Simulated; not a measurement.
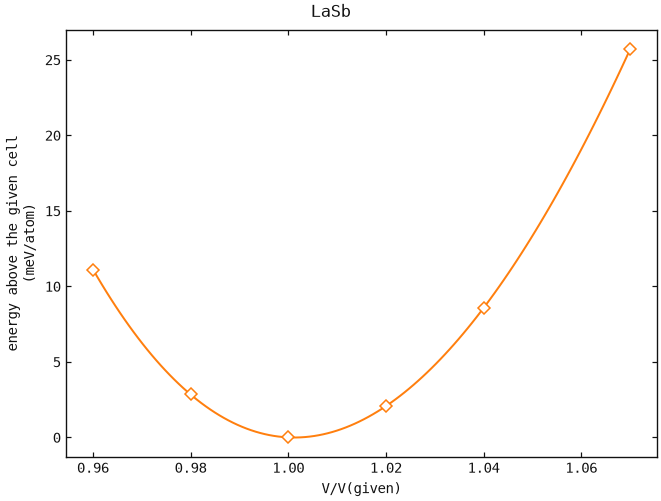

The figure shows the energy above the given cell against V/V(given) for LaSb, space group Fm-3m (No. 225) (cell built by us, not taken from a database).

The given structure:
```cif
data_structure
_symmetry_space_group_name_H-M 'P 1'
_symmetry_Int_Tables_number 1
_cell_length_a 4.6392
_cell_length_b 4.6392
_cell_length_c 4.6392
_cell_angle_alpha 60.000
_cell_angle_beta 60.000
_cell_angle_gamma 60.000
_cell_volume 70.60
loop_
_atom_site_label
_atom_site_type_symbol
_atom_site_fract_x
_atom_site_fract_y
_atom_site_fract_z
_atom_site_occupancy
La1 La 0.50000 0.50000 0.50000 1
Sb1 Sb 0.00000 0.00000 0.00000 1
```

Method: plane-wave density functional theory, PAW datasets, Gaussian smearing 0.05 eV: equation of state, the given cell scaled in volume with shape and atoms relaxed at each volume (as far as symmetry leaves them free); third-order Birch-Murnaghan fit. Level: r2SCAN, no spin polarisation.

- PAW set: soft_2
- wave cutoff: 500 eV
- k mesh: 10×10×10
- symmetry use: detected

V(given) is 35.30 Å³/atom.

This calculation gives: equilibrium volume 35.34 Å³/atom and bulk modulus 55.4 GPa.

Now Sb is replaced by S on all its sites, which gives LaS in the same structure. How do these quantities change?

The equilibrium volume falls from 35.34 to 25.52 Å³/atom (−28 %) and the bulk modulus rises from 55.4 to 84.1 GPa (+52 %).

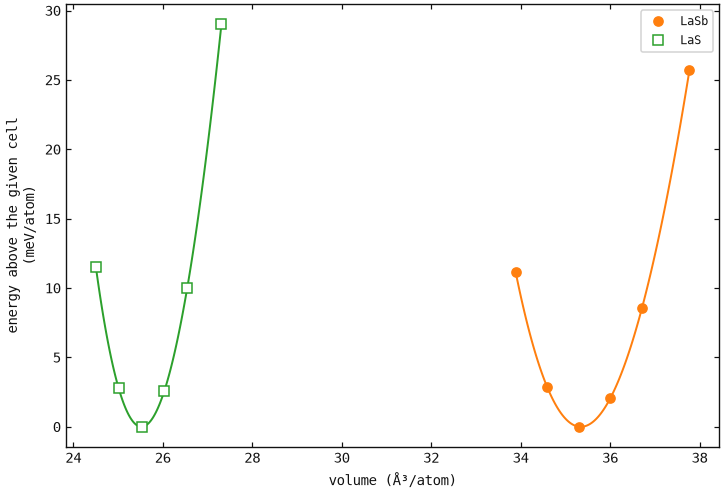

The two results together.

V0 and the bulk modulus come from third-order Birch–Murnaghan fits.

Time and hardware: 12 of the runs behind this (r2SCAN single point; inputs of 2 atoms) took 1.4 to 15 s of wall time each (median 3 s), on 2 threads of Intel Xeon 6975P-C (Granite Rapids) or Intel Xeon Platinum 8488C (Sapphire Rapids). Launch command: `dft run input.yaml --threads 2 --pin off --max-ram 3072MiB --backend cpu --events-out ev --progress --plain --runs-dir out`. The hosts were shared, so the times are rough. The program was a development build.
